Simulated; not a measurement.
**Run report: CdTe, Wannier-function calculation**

System: CdTe (2 atoms in the cell).
Method: maximally localised Wannier functions of PBE bands, plane waves, PAW, no spin polarisation.

The structure was built on a prototype by a generator. The geometry comes from this level: r2SCAN. It belongs to a series of runs on one base structure; here: anion s p. Figures and captions count atoms from 1; the log counts them from 0 in places.

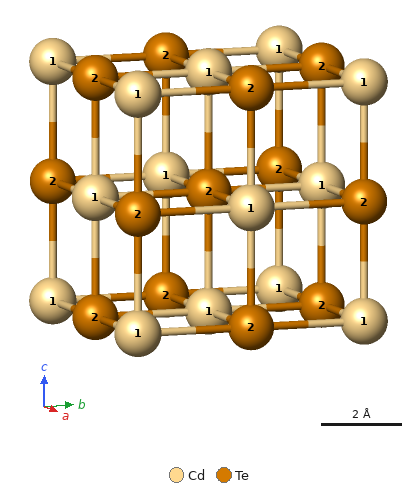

Figure 1. The input geometry (ball-and-stick view of the cell 4 times as large as that of the calculation, set on its symmetry axes, seen slightly off an axis; atoms are numbered from 1 in the order of the input).

The input
```yaml
crystal:
  lattice:
    - [0.0, 3.0443556749, 3.0443556749]
    - [3.0443556749, 0.0, 3.0443556749]
    - [3.0443556749, 3.0443556749, 0.0]
  atoms:
    - { symbol: Cd, position: [0.0, 0.0, 0.0] }
    - { symbol: Te, position: [0.5, 0.5, 0.5] }
kpoints:
  mp_grid: { grid: [6, 6, 6] }
  band_path:
    path:
      - [[0.0, 0.0, 0.0], [0.5, 2.190207948123e-35, 0.5], [0.625, 0.25, 0.625]]
      - [[0.375, 0.375, 0.75], [0.0, 0.0, 0.0], [0.5, 0.5, 0.5], [0.5, 0.25, 0.75], [0.5, 2.190207948123e-35, 0.5]]
    npoints: 10
hamiltonian:
  xc: pbe
scf:
  occupations: { method: fermi_dirac, width: 0.02 }
  n_extra_bands: 6
output:
  forces: false
  stress: false
  eigenvalues: true
  wannier:
    kmesh: [6, 6, 6]
    projections: [{ species: Te, l: s, shell: 5 }, { species: Te, l: p, shell: 5 }]
    minimise: true
    write_hr: true
    conv_tol: 1.0e-08
    max_iter: 3000
  write_density: true
  write_potential: true
  elf: true
  volumetric_format: npy
```

File wannier.win
```
! dft wannier90 interface
! projections by site (counted from 0) and shell: 1 5S, 1 5P
! states of the run's bands (counted from 1): 10-10, 16-18
! their least projectability: 0.6899
num_bands = 4
num_wann  = 4
num_iter  = 2000
conv_tol = 1e-8
conv_window = 5
guiding_centres = true
write_hr = true

begin unit_cell_cart
Ang
                      0.0             3.0443556749             3.0443556749
             3.0443556749                      0.0             3.0443556749
             3.0443556749             3.0443556749                      0.0
end unit_cell_cart

begin atoms_frac
Cd                       0.0                      0.0                      0.0
Te                       0.5                      0.5                      0.5
end atoms_frac

mp_grid = 6 6 6
```

Command:
```bash
dft run input.yaml --threads 4 --pin off --max-ram 3686MiB --backend cpu --events-out ev --progress --plain --runs-dir out
```

The program's output
```
scf.n_extra_bands = 6 over 18 filled bands (N_el = 36.0): the run solves 24 bands
Engine: dft, aarch64-unknown-linux-gnu
Pseudopotentials: kind: paw
Pseudopotential: Cd, paw, valence charge 20, recommended cutoff 420 eV (normal), Cd.paw
Pseudopotential: Te, paw, valence charge 16, recommended cutoff 420 eV (normal), Te.paw
Functional definition: PBE
  parameter kappa = 0.804
  parameter beta = 0.06672455060314922
  exchange = pbe_x(kappa = kappa, mu = beta*pi^2/3)
  correlation = pbe_c(beta = beta)
Crystal: 2 atoms, lattice volume = 56.431 Å³
Basis set: ecut = 420 eV, 1067 PW (Γ)
Bands: 24, of which v1, the nominal top of the filled ones, is band 18 counted from 1 (17 counted from 0)
Symmetry: 48 space group operations
Space group: Fm-3m (ITA 225), of the structure as read, at distance tolerance 3.8e-5 Å
k-points: 16 of 216
Non-local potential: Cd, projectors of the file, l = 0: 3, l = 1: 2, l = 2: 2, l = 3: 1
Non-local potential: Te, projectors of the file, l = 0: 2, l = 1: 2, l = 2: 2, l = 3: 2
PAW form: soft (Blöchl's): semilocal exchange-correlation on the pseudo side does not see the compensation charge
PAW one-centre angular grid: Cd, 590 points (default); XC on 64 Gauss nodes
PAW one-centre angular grid: Te, 590 points (default); XC on 64 Gauss nodes
Initial density: superposition of atomic densities (neutral atoms: chi_scale 0, normalization atom), corrected by the library's trained network
Initial wavefunctions: pseudopotential atomic-orbital guess
Functional: x = pbe(κ = 0.804, μ = 0.2195149727645171), c = pbe(β = 0.06672455060314922)
SCF iter   1: F=—  HF=-15234.948711 eV  |F-HF|=—  |Δ(HF+E_count)|=         —  Δρ=7.56e-4  dr2=3.77e-4  ethr=1.77e-3  ⟨swp⟩=6.1  Hψ=1837  notcnv=0
preconditioner: auto → LDOS  [metal: Δε(μ)=0.014 eV  Ē_g=12.958 eV  σ=0.020 eV  W_gap=0.18  n_scr=14 (ndim 8)  ℏωp=21.0 eV  f_vac=0.026  D(μ)=2.08/eV (n_scr^D=14)  β→1.0]
SCF iter   2: F=—  HF=-15234.949153 eV  |F-HF|=—  |Δ(HF+E_count)|=   4.42e-4  Δρ=1.97e-4  dr2=2.61e-5  ethr=1.05e-6  ⟨swp⟩=3.9  Hψ=1002  notcnv=0  defer=21
SCF iter   3: F=—  HF=-15234.949166 eV  |F-HF|=—  |Δ(HF+E_count)|=   1.34e-5  Δρ=7.90e-5  dr2=2.59e-6  ethr=7.26e-8  ⟨swp⟩=2.0  Hψ=507  notcnv=0  defer=21
SCF iter   4: F=—  HF=-15234.949166 eV  |F-HF|=—  |Δ(HF+E_count)|=   3.67e-7  Δρ=3.27e-5  dr2=4.18e-7  ethr=7.19e-9  ⟨swp⟩=2.0  Hψ=651  notcnv=0  defer=21
iter 5 did not close the SCF: its close was put off for the readings that it lacked (scf_convergence_deferred on its scf_iter line)
SCF iter   5: F=-15234.949166 eV  HF=-15234.949166 eV  |F-HF|=1.15e-8  |Δ(HF+E_count)|=   1.25e-8  Δρ=5.03e-6  dr2=9.51e-9  ethr=1.16e-9  ⟨swp⟩=2.0  Hψ=634  notcnv=0  defer=21
SCF iter   6: F=-15234.949166 eV  HF=-15234.949166 eV  |F-HF|=2.22e-9  |Δ(HF+E_count)|=   1.64e-8  Δρ=1.44e-6  dr2=6.97e-10  ethr=2.64e-11  ⟨swp⟩=4.7  Hψ=1510  notcnv=0
SCF 1 converged in 6 iterations: F = -15234.949166 eV  dr2 = 6.97e-10
  greatest PAW one-centre occupation: 1.000 electrons in one spin orbital (limit 2), on the Cd atom at site 0 (counted from 0), in its partial waves of l = 0
NSCF: frozen V_eff on 62 k-points
NSCF: frozen V_eff on 19 k-points
WARN: eigensolver did not converge (k=12): 1 band(s) unlocked after 20 sweeps at ethr=1.47e-12 eV (storage-precision floor; scheduled 1.00e-12 eV) (lowest unlocked band 23, counted from 0; max residual 9.78e-6 eV among the unlocked bands, 9.78e-6 eV over every band; other slots of this pass that fall short are told together in one closing line; warning suppressed until the next SCF loop or pass starts)
the Wannier pass solved 19 of the 216 points of its mesh, and has the states at the others by symmetry: states obtained by the crystal's operations at points that were solved too leave a residual of 2.66e-13 eV (read by the count's bands and the next), within 4.17e-6 eV
SCF converged after 6 iterations
Free energy (F): -15234.949166 eV
Harris-Foulkes:  -15234.949166 eV  (|F-HF|=2.22e-9)
Internal energy: -15234.946758 eV  (E = F + TS)
E sigma→0 (E₀):  -15234.947962 eV
Entropy (-TS):   -0.002408 eV (-1.204 meV/atom)
Fermi energy:    10.273322 eV
--- Per-component energies (eV) ---
  E_band       = -697.971522
  E_kinetic    = 685.280855
  E_local      = -4570.980132  (includes V_loc(G=0)·N_el)
  E_nonlocal   = -276.418981
  E_hartree    = 2355.473432
  E_xc         = -300.798922
  E_vxc        = -325.498526  (∫ρ·V_xc dr)
  E_paw        = -8746.271493  (= ΣΔE_a)
  E_vpaw       = -921.303153  (= ΣTr[D̂ρ^β])
  E_aug_tail   = -0.000189  (compensation charges beyond the density's cutoff)
  E_ewald      = -4381.231328
  E_smearing   = -0.002408  (= −TS)
  E_closure    = -0.000000  (closes the sum)
  Σ components = -15234.949166   (vs F -15234.949166, Δ=0.00e0)
--- Band table (eV; the first three rows and the last of 16) ---
  k-point 0: bands = ["-92.1721", "-53.2363", "-53.2363", "-53.2363", "-25.9624", "-25.9624", "-25.9571", "-25.9571", "-25.9571", "-1.4205", "1.8577", "1.8577", "1.8963", "1.8963", "1.8963", "9.7428", "9.7428", "9.7428", "10.5730", "17.3651", "17.3651", "17.3651", "17.9246", "17.9246"]
  k-point 1: bands = ["-92.1721", "-53.2364", "-53.2363", "-53.2363", "-25.9623", "-25.9623", "-25.9570", "-25.9569", "-25.9569", "-1.2015", "1.8215", "1.8215", "1.8869", "1.9150", "1.9150", "7.7545", "9.8305", "9.8305", "12.3025", "15.9333", "16.3158", "16.3158", "17.7299", "18.0979"]
  k-point 2: bands = ["-92.1721", "-53.2365", "-53.2363", "-53.2363", "-25.9621", "-25.9621", "-25.9567", "-25.9563", "-25.9563", "-0.6667", "1.7454", "1.7454", "1.8530", "1.9584", "1.9584", "5.8274", "10.0471", "10.0471", "13.0236", "14.7997", "14.7997", "15.1622", "18.5843", "19.6070"]
  k-point 15: bands = ["-92.1721", "-53.2365", "-53.2364", "-53.2364", "-25.9627", "-25.9616", "-25.9570", "-25.9558", "-25.9551", "-0.4803", "1.8249", "1.8644", "1.9576", "2.0200", "2.5835", "6.5086", "6.9616", "7.4973", "11.4632", "15.6584", "16.2310", "18.2648", "20.0072", "21.4736"]
Wannier search: line search 1 of at most 3000: gauge-dependent spread (as the search counts it) 2.6710486 Å², largest recent change 2.3e-1 Å² and fall left 9.0e-4 Å² against conv_tol 1.0e-8 Å², 0 stops escaped
```

File rho_z.tsv
```
# z_ang	rho[e/angstrom^3]
# format = dft-planar-average/11
# lattice	0.000000000	3.044355675	3.044355675
# lattice	3.044355675	0.000000000	3.044355675
# lattice	3.044355675	3.044355675	0.000000000
# sites	2
# site	48	0.000000000	0.000000000	0.000000000
# site	52	3.044355675	3.044355675	3.044355675
0.000000	1.322575e0
0.143512	1.255090e0
0.287025	1.074988e0
0.430537	8.379536e-1
0.574049	6.062770e-1
0.717562	4.246323e-1
0.861074	3.100200e-1
1.004586	2.549213e-1
1.148098	2.430432e-1
1.291611	2.695415e-1
1.435123	3.434357e-1
1.578635	4.690720e-1
1.722148	6.307336e-1
1.865660	7.935464e-1
2.009172	9.148367e-1
2.152685	9.597295e-1
2.296197	9.148367e-1
2.439709	7.935464e-1
2.583221	6.307336e-1
2.726734	4.690720e-1
2.870246	3.434357e-1
3.013758	2.695415e-1
3.157271	2.430432e-1
3.300783	2.549213e-1
3.444295	3.100200e-1
3.587808	4.246323e-1
3.731320	6.062770e-1
3.874832	8.379536e-1
4.018344	1.074988e0
4.161857	1.255090e0
```

File v_z.tsv
```
# z_ang	v_es[eV]	v_tot[eV]
# format = dft-planar-average/11
# xc	pbe
# density_cutoff_ev	1680
# datasets	Cd=:simpson_from_first_knot:soft	Te=:simpson_from_first_knot:soft
# lattice	0.000000000	3.044355675	3.044355675
# lattice	3.044355675	0.000000000	3.044355675
# lattice	3.044355675	3.044355675	0.000000000
# sites	2
# site	48	0.000000000	0.000000000	0.000000000
# site	52	3.044355675	3.044355675	3.044355675
0.000000	6.908688e0	-3.260625e0
0.143512	6.992563e0	-3.136778e0
0.287025	7.220890e0	-2.795656e0
0.430537	7.543892e0	-2.311762e0
0.574049	7.902304e0	-1.776554e0
0.717562	8.241832e0	-1.265631e0
0.861074	8.439631e0	-9.188397e-1
1.004586	8.413025e0	-8.430260e-1
1.148098	8.291423e0	-9.384566e-1
1.291611	8.269081e0	-1.039441e0
1.435123	8.496912e0	-9.942796e-1
1.578635	9.069866e0	-6.560233e-1
1.722148	9.927777e0	-1.646643e-2
1.865660	1.085680e1	7.519854e-1
2.009172	1.157989e1	1.383898e0
2.152685	1.185287e1	1.628676e0
2.296197	1.157989e1	1.383898e0
2.439709	1.085680e1	7.519854e-1
2.583221	9.927777e0	-1.646643e-2
2.726734	9.069866e0	-6.560233e-1
2.870246	8.496912e0	-9.942796e-1
3.013758	8.269081e0	-1.039441e0
3.157271	8.291423e0	-9.384566e-1
3.300783	8.413025e0	-8.430260e-1
3.444295	8.439631e0	-9.188397e-1
3.587808	8.241832e0	-1.265631e0
3.731320	7.902304e0	-1.776554e0
3.874832	7.543892e0	-2.311762e0
4.018344	7.220890e0	-2.795656e0
4.161857	6.992563e0	-3.136778e0
```

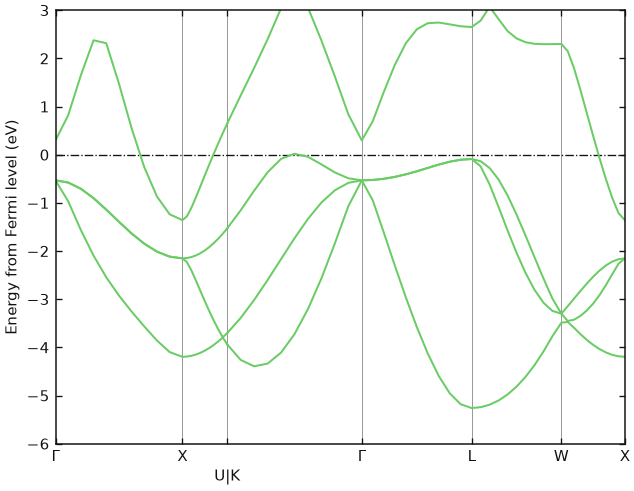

Figure 2. Band structure along Γ–X–U|K–Γ–L–W–X, with energies from the Fermi level. Bands cross the Fermi level: a metal at this level of theory.

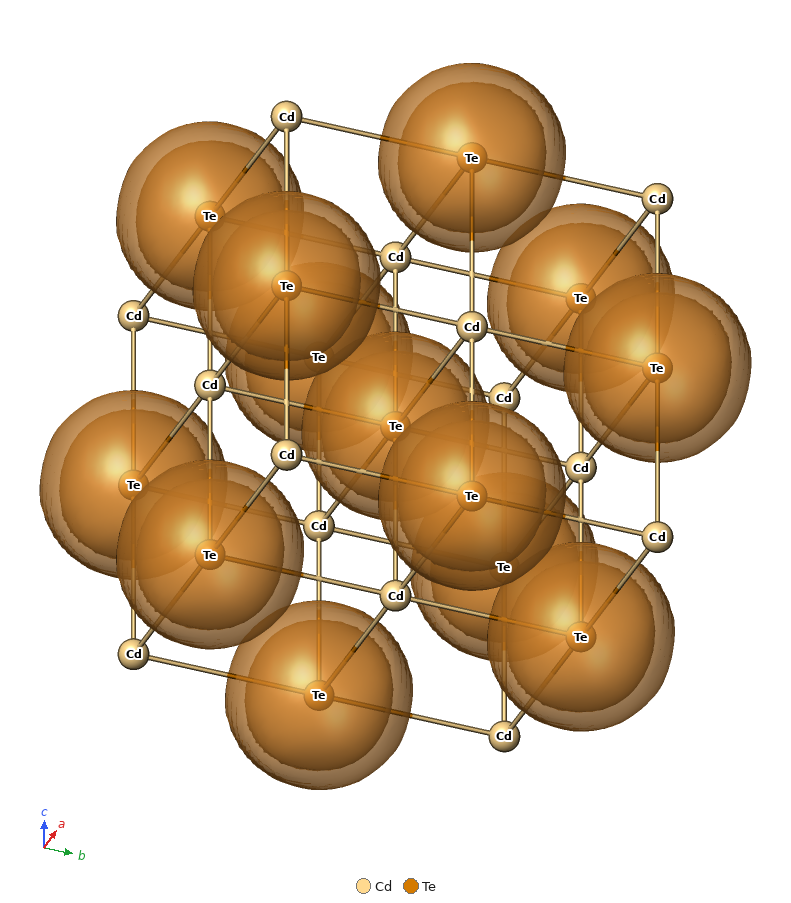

Figure 3. Isosurface of the ELF at 0.6 (orange), seen at an oblique angle. Only the valence region is drawn (cores and ρ < 0.01 e/Å³ removed). Sticks mark near contacts. The outline is the cell set on symmetry axes. Values along some short contacts: Cd–Te (3.04 Å): the ELF peaks at about 0.65 in the valence shell of Te, 1.3 Å from its nucleus, and drops to about 0.15 between the two atoms. In a PAW calculation such maps are meaningful between the atoms, not at the nuclei.

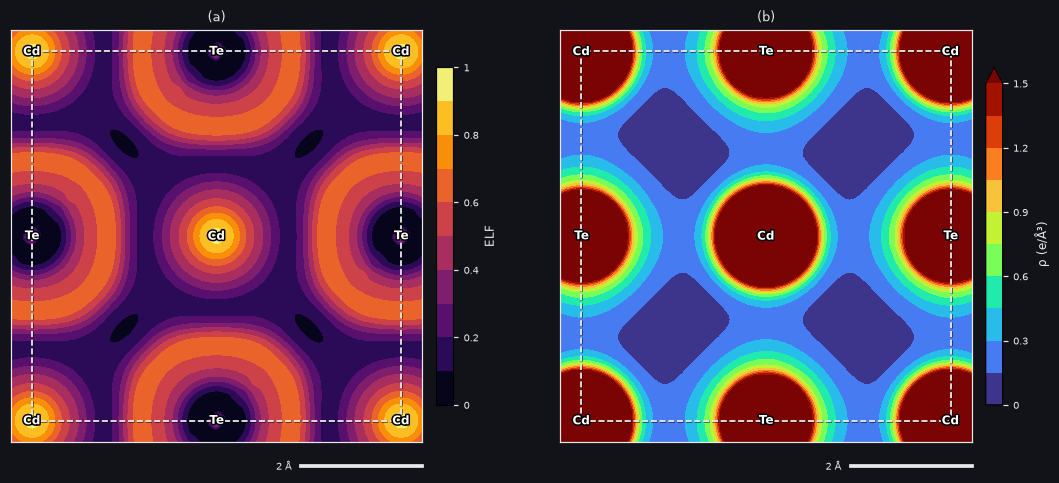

Figure 4. (a) electron localisation function; (b) valence charge density (pseudo) on the (100) plane of the conventional cell. Atoms in the plane: Cd and Te. Cd–Te (3.04 Å): the density is about 0.23 e/Å³ at the midpoint; the ELF peaks at about 0.65 in the valence shell of Te, 1.3 Å from its nucleus, and drops to about 0.15 between the two atoms. Away from the nuclei the density in this plane falls to 0.06 e/Å³ at its lowest. The strong features right at Cd lie inside the PAW spheres (semicore, d or f shells) and say nothing about bonding.

Summary

```json
{"quantity": "outcome", "value": "converged"}
{"quantity": "space group (tolerance 0.01 Å)", "value": "Fm-3m (225)"}
{"quantity": "electrons treated", "value": "36"}
{"quantity": "free energy", "value": "−15234.9492 eV"}
{"quantity": "total spread of the Wannier functions", "value": "13.502 Å²"}
{"quantity": "Fermi energy", "value": "10.273 eV"}
{"quantity": "band gap", "value": "none (metallic)"}
{"quantity": "hardware", "value": "4 threads of Arm Neoverse N1, 16 GiB of memory available, shared host"}
{"quantity": "wall time", "value": "2.7 s (CPU time 9.1 s)"}
{"quantity": "peak memory", "value": "0.37 GiB"}
```

Notes

The program warns: the eigensolver left some states unconverged.
